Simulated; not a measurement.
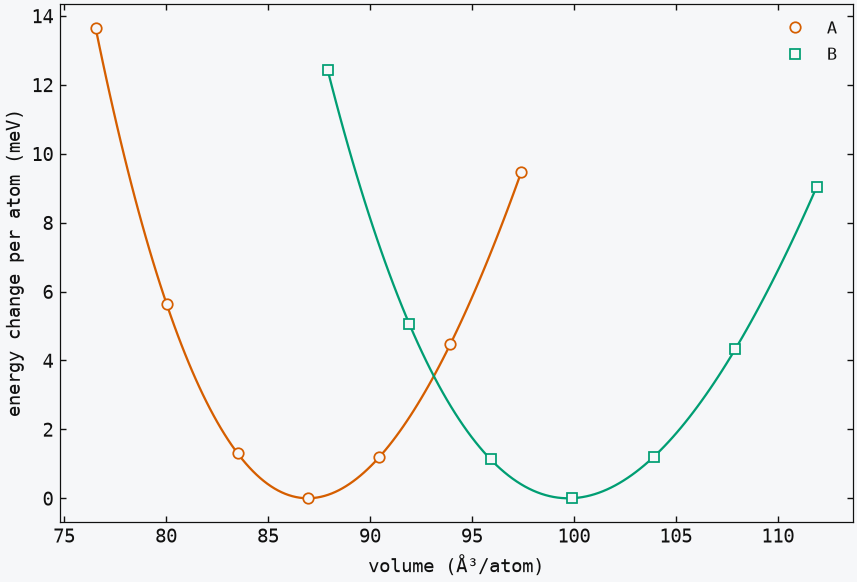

The figure compares two calculations of the energy against volume, each curve from its own zero. The first is for Rb, space group P6/mmm (No. 191).

The cell holds 3 atoms.

Calculation: plane-wave DFT, scalar-relativistic PAW made under PBE with cores redone for the functional, no dispersion; the given relaxed cell is scaled uniformly, energy at zero smearing counts from the unscaled cell, pressure at the given Fermi-Dirac smearing is positive in compression. Level: revPBE, no spin polarisation.

wave cutoff 420 eV; smearing width 0.1 eV; k mesh 5×5×7.

In the second, the level changes from revPBE to PBEsol, each curve being scaled from that level's own relaxed cell. The second calculation uses k mesh 5×5×8.

Which of A and B is the second calculation, and what did the change do?

A. The equilibrium volume falls from 99.72 to 86.95 Å³/atom (−13 %) and the bulk modulus rises from 2.34 to 2.88 GPa (+23 %).

V0 and the bulk modulus come from third-order Birch–Murnaghan fits.

Run times: 14 timed runs behind this (inputs of 3 atoms) took 1.1 to 4.6 s of wall time each (median 2.1 s), on 2 threads of Intel Xeon 6975P-C (Granite Rapids) or Intel Xeon Platinum 8259CL (Skylake/Cascade Lake). The hosts were shared, so the times are rough. The program was a development build.
